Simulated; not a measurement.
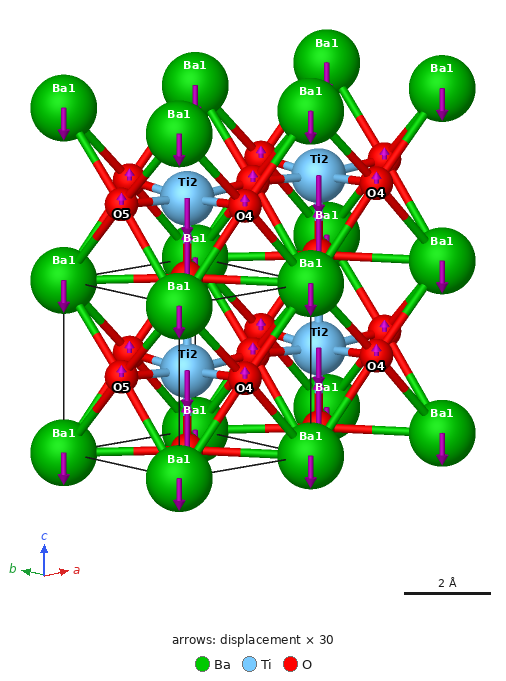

This is a relaxation of solid BaTiO3 (a generated structure, set up in P4mm). The starting structure is drawn; purple arrows show the displacements, 30 times their true length.

Style: ball-and-stick. Shown: the cell of the calculation, repeated 2 × 1 × 2 with one cell outlined, from a free direction.

The calculation used DFT, PBE, plane-wave PAW, default files, scalar-relativistic. (plane-wave cutoff 420 eV; k-point mesh 8 × 8 × 8; occupations fermi dirac; smearing width 0.02 eV; no spin polarisation; atoms relaxed in a fixed cell; force threshold 0.02 eV/Å; at most 60 steps)

Question: Describe the change and its energy.

Answer: Over 4 accepted moves (5 points after the start) the energy falls by 3.7 meV per atom. The largest force component goes from 0.48 to 0.014 eV/Å. 1 step only repeated the SCF at the same geometry. The largest move is that of an O atom, 0.039 Å along +c. Largest moves by element: O 0.039 Å, Ti 0.032 Å, Ba 0.026 Å. The cell doesn't change. Near-neighbour distances that change, for instance: O–Ti 1.886 → 1.816 Å, O–Ti 2.211 → 2.281 Å, Ba–O 2.937 → 2.963 Å, Ba–O 2.844 → 2.820 Å. Bond angles that change, for instance: Ba–O–Ba 175.9° → 173.3°, Ti–O–Ti 173.0° → 170.7°, O–Ti–O 173.0° → 170.7°. The space group stays P4mm (No. 99).

The run behind this (5 atoms in its input) took 63 s of wall time on one thread of Intel Xeon Platinum 8488C (Sapphire Rapids), with a peak memory of 0.53 GiB. The command was `dft run input.yaml --threads 1 --pin off --max-ram 3072MiB --backend cpu --events-out ev --progress --plain --runs-dir out`. The host was shared with other jobs. The program was a development build.
